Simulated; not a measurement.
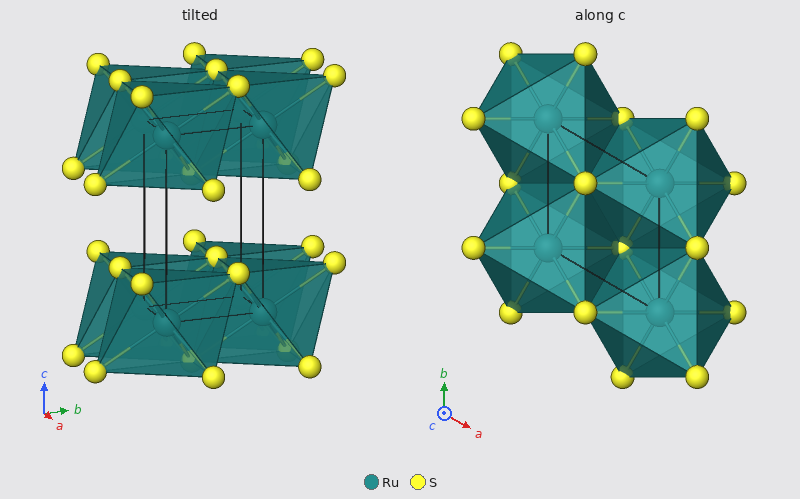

The crystal in a polyhedral representation, seen slightly off an axis and along the c axis. One conventional unit cell is framed, with atoms on its boundary repeated. Some atoms of the next cells are drawn as well.

RuS₂, cadmium iodide (CdI₂, 1T) type, space group P-3m1 (No. 164), a = 3.436 Å, b = 3.436 Å, c = 5.159 Å, α = 90.00°, β = 90.00°, γ = 120.00°. The structure comes from a structure type filled with these elements by a generator (whether the compound takes this form wasn't checked). Earlier steps of the study, as a rule a relaxation of our own, may have changed the cell and positions, so they can lie some per cent off the listed ones. The program was used for an electronic-structure calculation on it.

This one geometry was computed with an electronic-structure code (DFT, plane waves, PAW) at four levels of theory: r2SCAN, LDA, PBE with spin-orbit coupling and PBEsol.

Question: Which level gives the highest pressure at this volume, and what does that say about its equilibrium volume?

Answer: Highest: r2SCAN (-0.4 GPa) and PBE with spin-orbit coupling (0.1 GPa), which points to the largest equilibrium volume. Lowest, with the smallest volume: LDA (-8.6 GPa). Levels within 0.5 GPa of each other can't be told apart.

Question: How does the band gap change with the level of theory?

Answer: All levels give a metal.

Question: Collect the results in a table.

Answer:
| level | cutoff (eV) | k-mesh of the run's cell | gap (eV) | pressure (GPa) | absolute moment (μB/atom) |
| --- | --- | --- | --- | --- | --- |
| r2SCAN | 500 | 12×12×8 | metal | -0.4 | 0.44 |
| LDA | 420 | 12×12×8 | metal | -8.6 | 0.14 |
| PBE with spin-orbit coupling | 420 | 12×12×8 | metal | 0.1 | 0.26 |
| PBEsol | 420 | 12×12×8 | metal | -5.5 | 0.23 |

Gaps are taken on the k-mesh, the band path or extra points of each run.

Wall times with 3 atoms in the input: PBEsol single point, 6.6 s; LDA single point, 7.2 s; r2SCAN single point, 37 s; PBE single point with spin-orbit coupling, 2 min. They ran on 2 threads of Arm Neoverse V2. Launch command: `dft run input.yaml --threads 2 --pin off --max-ram 2662MiB --backend cpu --events-out ev --progress --plain --runs-dir out`. This isn't a like-for-like benchmark. The hosts were shared, and the program was a development build.
